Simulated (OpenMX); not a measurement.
# A series of single points on CuO

System: CuO (Pm-3m, 2 atoms in the cell).
Method: Kohn-Sham DFT of a periodic cell, LDA, OpenMX 2013 LDA set, no spin polarisation (OpenMX 3.8.5).

The 7 runs differ only in the geometry, by an even scaling of the cell at fixed fractional positions. The structure was built on a prototype by a generator; it need not be a known phase.

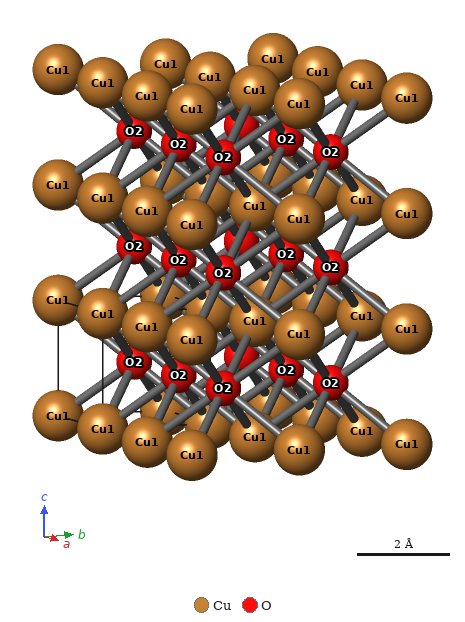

Figure 1. The structure of run 4 (ball-and-stick view of the cell of the calculation, repeated 3 × 2 × 3, seen slightly off an axis; atoms are numbered from 1 in the order of the input).

## Input of run 4
```
System.CurrrentDirectory             ./
System.Name                          CuO
DATA.PATH                            ./DFT_DATA13
level.of.stdout                      1
level.of.fileout                     1
Species.Number                       2
<Definition.of.Atomic.Species
  Cu  Cu6.0H-s3p2d2          Cu_CA13H
  O   O6.0-s2p2d1            O_CA13
Definition.of.Atomic.Species>

Atoms.Number                         2
Atoms.SpeciesAndCoordinates.Unit     FRAC
<Atoms.SpeciesAndCoordinates
    1  Cu    0.0000000000    0.0000000000    0.0000000000   9.500  9.500
    2  O     0.5000000000    0.5000000000    0.5000000000   3.000  3.000
Atoms.SpeciesAndCoordinates>

Atoms.UnitVectors.Unit               Ang
<Atoms.UnitVectors
     2.5525506100    0.0000000000    0.0000000000
     0.0000000000    2.5525506100    0.0000000000
     0.0000000000    0.0000000000    2.5525506100
Atoms.UnitVectors>

scf.XcType                           LDA
scf.SpinPolarization                 off
scf.ElectronicTemperature            580.226
scf.energycutoff                     500.0
scf.maxIter                          100
scf.EigenvalueSolver                 band
scf.Kgrid                            11 11 11
scf.Mixing.Type                      rmm-diisk
scf.Init.Mixing.Weight               0.05
scf.Min.Mixing.Weight                0.001
scf.Max.Mixing.Weight                0.3
scf.Mixing.History                   25
scf.Mixing.StartPulay                8
scf.criterion                        1.0e-8
scf.stress.tensor                    on
MD.Type                              nomd
Band.dispersion                      on
Band.Nkpath                          6
<Band.kpath
   11   0.000000  0.000000  0.000000    0.000000  0.500000  0.000000  G X
   11   0.000000  0.500000  0.000000    0.500000  0.500000  0.000000  X M
   15   0.500000  0.500000  0.000000    0.000000  0.000000  0.000000  M G
   18   0.000000  0.000000  0.000000    0.500000  0.500000  0.500000  G R
   15   0.500000  0.500000  0.500000    0.000000  0.500000  0.000000  R X
   11   0.500000  0.500000  0.000000    0.500000  0.500000  0.500000  M R
Band.kpath>
```

Command:
```bash
openmx CuO.dat -nt 1 > CuO.std
```

Lattice vectors (Å) and fractional positions of run 4:
```
   2.552551    0.000000    0.000000
   0.000000    2.552551    0.000000
   0.000000    0.000000    2.552551
Cu  0.000000  0.000000  0.000000
O   0.500000  0.500000  0.500000
```

Run 3 has the same physical settings and fractional positions; its lattice vectors (Å) are:
```
   2.535419    0.000000    0.000000
   0.000000    2.535419    0.000000
   0.000000    0.000000    2.535419
```

## Results, with one run withheld

```csv
run,volume per atom (Å³),"free energy per atom, from the lowest run given (meV)"
1,7.817,39.66
2,7.983,21.03
3,8.149,?
4,8.316,2.07
5,8.482,0.00
6,8.648,2.35
7,8.815,8.74
```

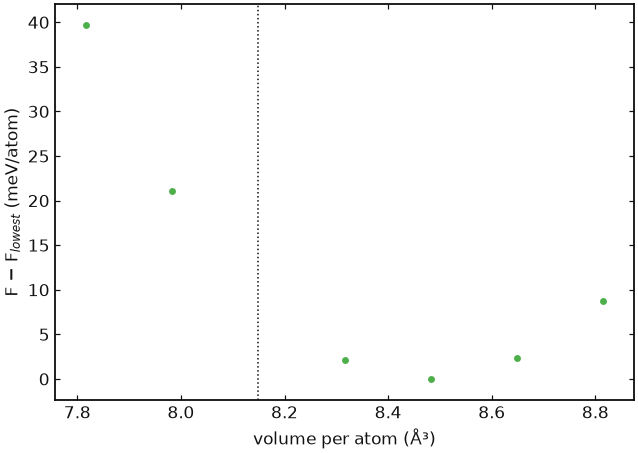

Figure 2. Free energy per atom of the runs given; the dotted line marks run 3.

Fit the runs given and predict run 3.

A cubic polynomial in V^(−2/3) (the Birch–Murnaghan form), fitted to the 6 runs given, misses them by at most 0.12 meV per atom. With x = V^(−2/3) − 0.24333 Å⁻², it reads F = 1.5839 + 1180.7 x + 2.2409e+05 x² + 5.1249e+05 x³ (meV per atom). At run 3 it gives 8.80 meV per atom, and the run itself gives 8.64. The fit has its minimum at 8.470 Å³ per atom, where V d²F/dV² gives 214 GPa: the bulk modulus at this level, since symmetry fixes the shape and the positions.

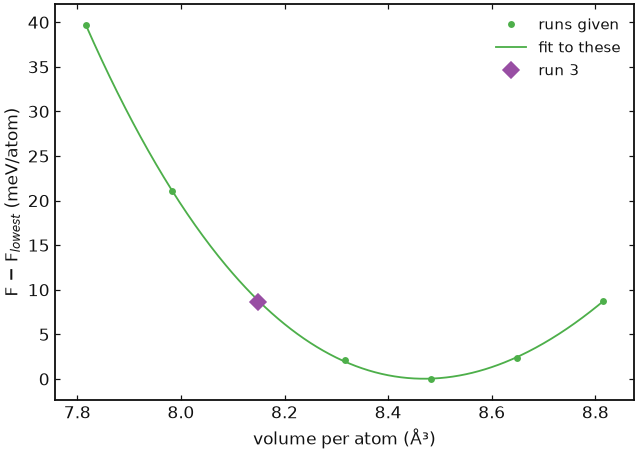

Figure 3. The fit and the withheld run.

## Some lines of the output (run 3)
```
[...]
  Cell_Volume =    109.988091966829 (Bohr^3)
        Total energy (Hartree) at MD = 1
   kloop=0
   kloop=1
   kloop=665
```

Notes: The run has no spin polarisation, so a magnetic state may lie lower. With a small basis of atomic orbitals these values can differ much from converged plane-wave results.

Wall time of the runs with 2 atoms in the input: LDA single point (6 runs), 3.7 to 4.5 min each; LDA band structure, 5.1 min. They ran on one thread of Intel Xeon Platinum 8259CL (Skylake/Cascade Lake). Each time covers all that its run computed. The hosts were shared with other jobs.
